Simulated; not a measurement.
# Metal on semiconductor: Si/SnSe2/Ca, part 2 of 6

Wanted: barrier heights, local density of states and T(E) for Si/SnSe2/Ca. The semiconductor is Si diamond(111), undoped, with its far face capped by hydrogen, and the metal is Ca fcc(111), with SnSe2 1T layers between them (two layers in the relaxed core). After relaxation the nearest pair at the metal is Ca–Se at 2.76 Å, along the normal. The common net has a side of 3.84 Å, which strains the semiconductor by -0.7 %, the layer between by +0.0 % and the metal by -1.6 %, against typed lattice constants near PBE's. The first steps treat the bulk crystals alone.

PBE+D3(BJ) DFT, plane waves, PAW files (the session's first sound run).

So far: Starting point; The strained electrode, 6 atoms, electrode Si diamond(111).

### Step 3. The strained electrode, 3 atoms, electrode Ca fcc(111)

System of this step: Ca. Symmetry: R-3m, No. 166, trigonal system. Conventional cell: a = 3.840 Å, b = 3.840 Å, c = 9.669 Å, α = 90.00°, β = 90.00°, γ = 120.00°. Nearest to Ca lie 12 Ca at 3.84 to 3.91 Å.

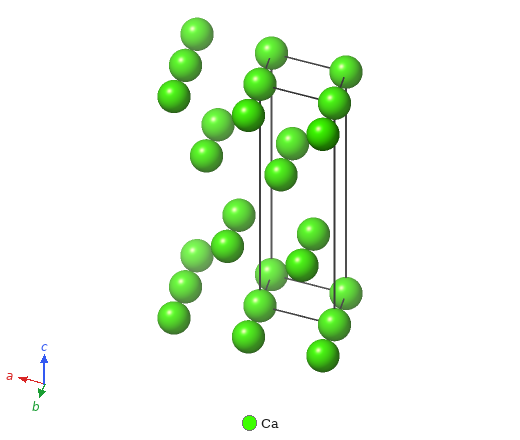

The cell of this step (calcium green). 2×2×1 cells are drawn. Some periodic images of atoms are drawn too.

The electrode is held to the junction's net and relaxed along the normal; its spacing is used for the ideal lead layers.

Contents of input.yaml:

```yaml
crystal:
  lattice:
    - [3.84, 0.0, 0.0]
    - [-1.92, 3.3255375505, 0.0]
    - [0.0, 0.0, 9.6693363496]
  atoms:
    - { symbol: Ca, position: [0.0, 0.0, 0.0] }
    - { symbol: Ca, position: [0.3333333333, 0.6666666667, 0.3333333333] }
    - { symbol: Ca, position: [0.6666666667, 0.3333333333, 0.6666666667] }
kpoints:
  mp_grid: { grid: [12, 12, 3] }
scf:
  occupations: { method: fermi_dirac, width: 0.1 }
  max_iter: 150
hamiltonian:
  xc: pbe
  dispersion: d3bj
relax:
  f_tol: 0.01
  max_steps: 40
  cell: { fix: [a, b, angles] }
```

Run with:

```console
$ dft run input.yaml --threads 4 --pin off --max-ram 16384MiB --backend cpu --events-out ev --progress --plain --runs-dir out
```

Numbers of over 12 decimals in the logs are rounded to 6 here.

The program printed:

```text
[...]
Crystal: 3 atoms, lattice volume = 123.478 Å³
Basis set: ecut = 420 eV, 2433 PW (Γ), exchange–correlation on 54×54×144 points (8 copies of the dense FFT grid, shifted against one another)
Bands: 19, of which v1, the nominal top of the filled ones, is band 15 counted from 1 (14 counted from 0)
Symmetry: 36 space group operations
[...]
k-points: 50 of 432
[...]
SCF iter   1: F=—  HF=-5451.337122 eV  |F-HF|=—  |Δ(HF+E_count)|=         —  Δρ=7.60e-4  dr2=6.78e-4  ethr=1.77e-3  ⟨swp⟩=8.4  Hψ=11330  notcnv=0
automatic band count: the SCF goes on with 23 bands, as 19 were too few: the levels above may hold too much charge
[...]
SCF iter   2: F=—  HF=-5451.338368 eV  |F-HF|=—  |Δ(HF+E_count)|=   1.25e-3  Δρ=4.15e-4  dr2=1.80e-4  ethr=2.26e-6  ⟨swp⟩=2.7  Hψ=2364  notcnv=0
[...]
SCF iter   6: F=-5451.338589 eV  HF=-5451.338589 eV  |F-HF|=2.70e-9  |Δ(HF+E_count)|=   1.02e-9  Δρ=3.03e-6  dr2=2.10e-8  ethr=3.33e-10  ⟨swp⟩=4.0  Hψ=3052  notcnv=0
SCF 1 converged in 6 iterations: F = -5451.338589 eV  dr2 = 2.10e-8
[...]
relax step   1: F+E_penalty+E_count = -5451.33858895 eV  Δ(F+E_penalty+E_count) = +0.000e0 eV  max|allowed force component| = 2.073e-25 eV/Å  Δτ_max = 0.0000 Å  P = -0.436 GPa  Ω = 123.478 Å³  fix = [a, b, alpha, beta, gamma]  reactions: a -0.070, b -0.070 GPa  (6 SCF iters, dr2 threshold 1.00e-7 eV, accepted)
Crystal: 3 atoms, lattice volume = 121.761 Å³
Basis set: ecut = 420 eV, 2383 PW (Γ), exchange–correlation on 54×54×144 points (8 copies of the dense FFT grid, shifted against one another)
Bands: 23, of which v1, the nominal top of the filled ones, is band 15 counted from 1 (14 counted from 0)
[...]
SCF iter   4: F=-5451.348345 eV  HF=-5451.348345 eV  |F-HF|=2.09e-8  |Δ(HF+E_count)|=   7.09e-9  Δρ=8.75e-6  dr2=1.26e-7  ethr=1.00e-9  ⟨swp⟩=4.0  Hψ=3422  notcnv=0
SCF 2 converged in 4 iterations: F = -5451.348345 eV  dr2 = 1.26e-7
relax step   2: F+E_penalty+E_count = -5451.34834537 eV  Δ(F+E_penalty+E_count) = -9.756e-3 eV  max|allowed force component| = 1.065e-26 eV/Å  Δτ_max = 0.0000 Å  P = -0.199 GPa  Ω = 121.761 Å³  energy of the carried Pulay correction = +6.845e-5 eV  fix = [a, b, alpha, beta, gamma]  reactions: a +0.017, b +0.017 GPa  (4 SCF iters, dr2 threshold 3.00e-7 eV, accepted)
Crystal: 3 atoms, lattice volume = 119.725 Å³
Basis set: ecut = 420 eV, 2287 PW (Γ), exchange–correlation on 54×54×144 points (8 copies of the dense FFT grid, shifted against one another)
[...]
SCF iter   4: F=-5451.352122 eV  HF=-5451.352122 eV  |F-HF|=3.63e-8  |Δ(HF+E_count)|=   9.57e-8  Δρ=1.08e-5  dr2=1.78e-7  ethr=1.00e-9  ⟨swp⟩=3.0  Hψ=3895  notcnv=0
SCF 3 converged in 4 iterations: F = -5451.352122 eV  dr2 = 1.78e-7
relax step   3: F+E_penalty+E_count = -5451.35212176 eV  Δ(F+E_penalty+E_count) = -3.776e-3 eV  max|allowed force component| = 4.716e-27 eV/Å  Δτ_max = 0.0000 Å  P = +0.107 GPa  Ω = 119.725 Å³  energy of the carried Pulay correction = +1.508e-4 eV  fix = [a, b, alpha, beta, gamma]  reactions: a +0.129, b +0.129 GPa  (4 SCF iters, dr2 threshold 3.00e-7 eV, accepted)
[...]
relax step   4: F+E_penalty+E_count = -5451.35215017 eV  Δ(F+E_penalty+E_count) = -2.840e-5 eV  max|allowed force component| = 5.611e-27 eV/Å  Δτ_max = 0.0000 Å  P = +0.081 GPa  Ω = 119.893 Å³  energy of the carried Pulay correction = +1.440e-4 eV  fix = [a, b, alpha, beta, gamma]  reactions: a +0.120, b +0.120 GPa  (4 SCF iters, dr2 threshold 1.01e-8 eV, accepted)
Basis set: ecut = 420 eV, 2287 PW (Γ), exchange–correlation on 54×54×128 points (8 copies of the dense FFT grid, shifted against one another)
[...]
SCF iter   5: F=-5451.352012 eV  HF=-5451.352012 eV  |F-HF|=2.73e-12  |Δ(HF+E_count)|=  1.73e-11  Δρ=4.76e-8  dr2=3.07e-12  ethr=1.00e-12  ⟨swp⟩=5.1  Hψ=4004  notcnv=0
SCF 5 converged in 5 iterations: F = -5451.352012 eV  dr2 = 3.07e-12
relax step   5: F+E_penalty+E_count = -5451.35201175 eV  Δ(F+E_penalty+E_count) = +1.384e-4 eV  max|allowed force component| = 5.553e-27 eV/Å  Δτ_max = 0.0000 Å  P = +0.081 GPa  Ω = 119.893 Å³  fix = [a, b, alpha, beta, gamma]  reactions: a +0.120, b +0.120 GPa  stress off target by 3.06e-3 GPa on what of the cell is left free  SCF on the basis re-selected at this cell (its energy is not comparable with the rows above)  (5 SCF iters)
[...]
SCF converged after 5 iterations
Free energy (F): -5451.352012 eV
[...]
Internal energy: -5451.236611 eV  (E = F + TS)
E sigma→0 (E₀):  -5451.294311 eV
Entropy (-TS):   -0.115401 eV (-38.467 meV/atom)
Fermi energy:    5.339086 eV
[...]
--- Stress (GPa, compression-positive) ---
        0.119512       0.000000       0.000000
       -0.000000       0.119512       0.000000
        0.000000       0.000000       0.003062
  P = ⅓ Tr σ = 0.0807 GPa (0.807 kbar)
--- Relaxed structure (4 steps of the walk, 4 accepted, 1 SCFs on fresh bases) ---
[...]
cell:  # Å, volume = 119.8926 Å³
    - [3.840000, 0, 0]
    - [-1.920000, 3.325538, 0]
    - [0, 0, 9.388564]
  atoms:
    - { symbol: Ca, position: [0, 0, 0] }
    - { symbol: Ca, position: [0.333333, 0.666667, 0.333333] }
    - { symbol: Ca, position: [0.666667, 0.333333, 0.666667] }
```

Elapsed: 5.5 s, on 4 threads of Arm Neoverse V2, shared host; peak memory 0.45 GiB; 21 s of CPU time.

Step by step:

| step | energy less that of the first step (eV) | largest force component (eV/Å) | pressure (GPa) | volume (Å³) |
| --- | --- | --- | --- | --- |
| 1 | 0.0000 | 0.0000 | -0.44 | 123.48 |
| 2 | -0.0098 | 0.0000 | -0.20 | 121.76 |
| 3 | -0.0135 | 0.0000 | 0.11 | 119.73 |
| 4 | -0.0136 | 0.0000 | 0.08 | 119.89 |
| 5* | -0.0134 | 0.0000 | 0.08 | 119.89 |

Relaxation steps marked * repeat the geometry before them on a plane-wave basis chosen anew for their cell, so energy and pressure can jump there.

The run keeps the 36 symmetry operations that it works with, so distortions that break them were not tested.

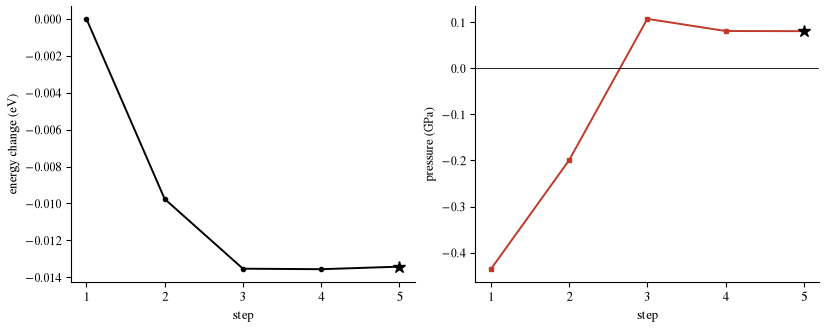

Energy and pressure along the relaxation. Stars mark steps on a basis chosen anew.

| cell as run | before | after | change |
| --- | --- | --- | --- |
| a (Å) | 3.840 | 3.840 | -0.0 % |
| b (Å) | 3.840 | 3.840 | -0.0 % |
| c (Å) | 9.669 | 9.389 | -2.9 % |
| volume (Å³/atom) | 41.16 | 39.96 | -2.9 % |

The relaxed structure:

```
Ca
1.0
     3.84000    0.00000    0.00000
    -1.92000    3.32554    0.00000
     0.00000    0.00000    9.38856
Ca
3
Direct
  0.00000 0.00000 0.00000
  0.33333 0.66667 0.33333
  0.66667 0.33333 0.66667
```

This step gave:

| Property | Result |
| --- | --- |
| free energy | -5451.3520 eV |
| Fermi energy | 5.339 eV |
| pressure | 0.08070 GPa |

The cell shrank by 2.9 % in volume.

[end of part 2 of 6]

[Logs are printed without paths, hosts, clocks, repeated set-up lines and the standing remarks that a program may print on its own settings, such as how far it seeks lower states.]

[Hosts, paths, dates, database ids (printed as entryN), source tags and the programs' standing remarks are cut or masked in the printed files.]
